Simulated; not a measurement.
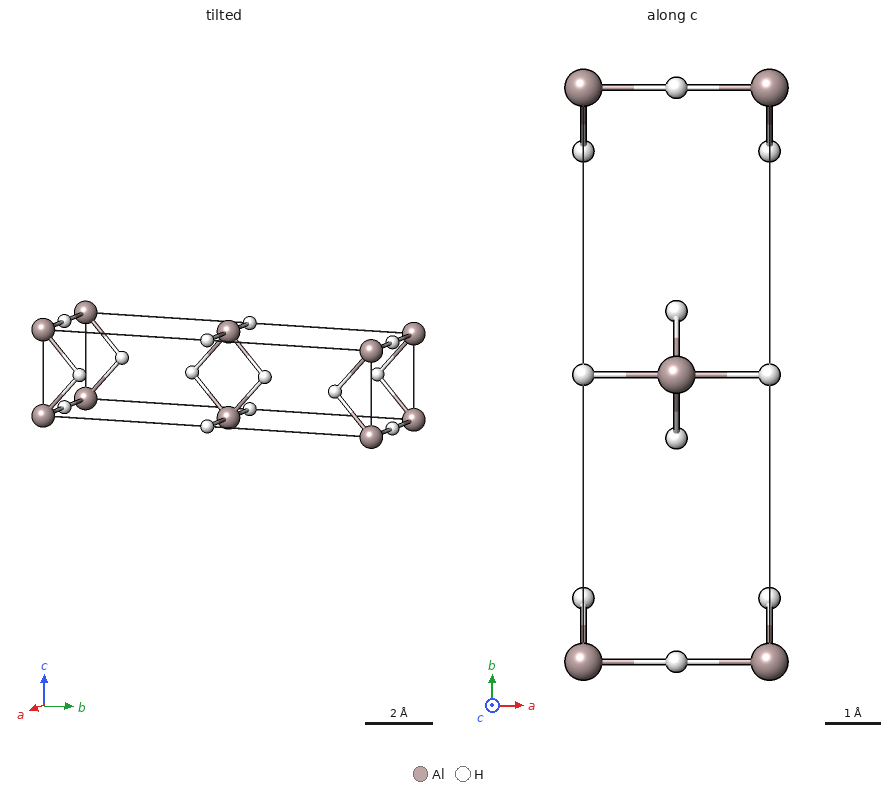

The image is a ball-and-stick drawing of a crystal, viewed slightly off an axis and along the c axis. The conventional unit cell is drawn as a box. Cell: a = 3.43 Å, b = 10.56 Å, c = 2.61 Å, α = 90.00°, β = 90.00°, γ = 90.00°.

Origin of the cell: a random cell made by a generator, so it need not be a real form of the compound. Earlier steps of the study, as a rule a relaxation of our own, may have changed the cell and positions, so they can lie some per cent off the listed ones. It went into a calculation with the program.

### Caption:

Formula: AlH$_{3}$. The atoms follow space group Cmmm (No. 65); the Bravais lattice is base-centred orthorhombic. With Z = 2, the cell contains 2 Al, 6 H. About every Al there are six H in an octahedral arrangement at about 1.7 Å. H is surrounded by two Al at about 1.7 Å. Not all metal-metal contacts are counted. The bonds build AlH3 layers parallel to (010).

All computed values are from the program, DFT PBE, scalar-relativistic, plane waves, PAW. Settings: 420 eV cutoff, k-points about 0.24 Å⁻¹ apart, Gaussian smearing of 0.02 eV, no spin polarisation.

### What is the electronic character?

A semiconductor at this level, with a gap of 2.14 eV, indirect.

### What net charge does each kind of atom have (Bader)?

Al +2.32 e; H -0.77 e.

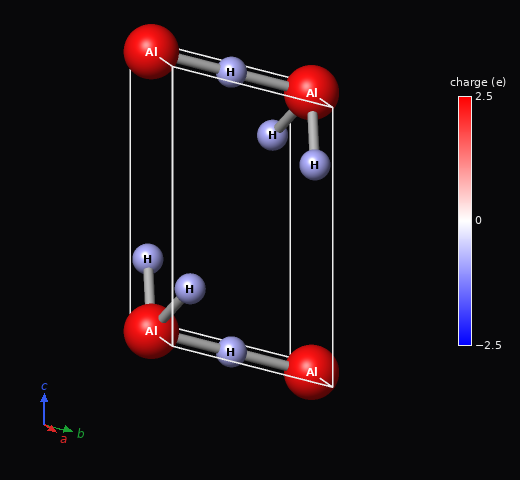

The atoms coloured by those charges. The run's cell of 4 atoms is drawn in a reduced setting, so axes and origin can differ from the first picture.

### Has the structure come to rest?

Yes. All forces vanish to within 0.01 eV/Å. The pressure is 0.0 GPa, close to zero.

Run time: the PBE single point behind this (4 atoms in its input) needed 41 s of wall time on one thread of Arm Neoverse V2, with a peak memory of 0.37 GiB. Launch command: `dft run input.yaml --threads 1 --pin off --max-ram 2560MiB --backend cpu --events-out ev --progress --plain --runs-dir out`. The host was shared, and the program was a development build.
